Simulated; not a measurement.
Consider Co.

Input file:

```
crystal:
  lattice:
    - [2.4292244423, 0.0, 0.0]
    - [0.0, 2.4292244423, 0.0]
    - [0.0, 0.0, 3.4335339473]
  atoms:
    - { symbol: Co, position: [0.0, 0.0, 0.0], spin: 1.712 }
    - { symbol: Co, position: [0.5, 0.5, 0.5], spin: 1.712 }
hamiltonian:
  xc: rpbe
  pseudopotentials:
    kind: paw
    paw:
      Co: "pseudopotentials/Co.paw"
basis:
  ecutwfc: 420
  fft_grid_basis: typed
kpoints:
  mp_grid: { grid: [14, 14, 10], shift: [0, 0, 0] }
magnetization:
  spin_polarized: true
scf:
  occupations: { method: fermi_dirac, width: 0.05 }
  lower_state_search: "off"
output:
  stress: true
  write_density: true
  write_potential: true
  elf: true
  volumetric_format: npy
```

Launched as:

```sh
dft run input.yaml --threads 2 --pin off --max-ram 5120MiB --backend cpu --events-out ev --progress --plain --runs-dir out
```

Below, planes, directions and counts refer to the conventional cell (a = 3.44 Å, b = 3.44 Å, c = 3.43 Å, α = 90.00°, β = 90.00°, γ = 90.00°).

Space group Fm-3m (the run itself found I4/mmm); set up as Co, fcc; a generated structure, not necessarily the stable one; changed on purpose from its base cell (volume × 0.96); computed pressure about 25 GPa in this cell; spin-polarised.

Computed with an electronic-structure code, DFT, RPBE, plane waves (420 eV) with PAW, scalar-relativistic.

Predict the valence pseudo-density, electron localisation function and spin density between the atoms.

Answer. Co–Co (2.43 Å): ρ at the midpoint is about 0.37 e/Å³; the ELF is about 0.25 at the midpoint (no shared electron pair shows on this line).
The largest spin moments sit on Co: +1.7 μB (×4) in one cell of 4 atoms: parallel main moments (a ferromagnetic arrangement) in this solution. The cell of the calculation (2 atoms) carries 3.2 μB of net spin moment.

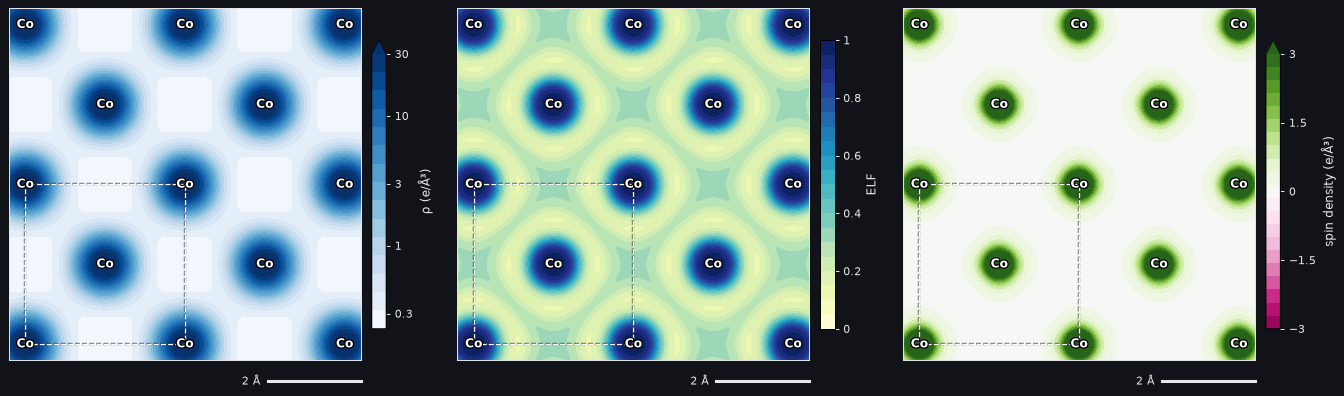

Computed valence pseudo-density, electron localisation function and spin density on the (001) plane of the conventional cell, in this order. 

In a PAW calculation such maps are meaningful between the atoms, not at the nuclei.

Time and hardware: the RPBE equation of state behind this (2 atoms in its input) needed 16 s of wall time on 2 threads of Intel Xeon Platinum 8259CL (Skylake/Cascade Lake). The host was shared, so the time is rough. The program was a development build.
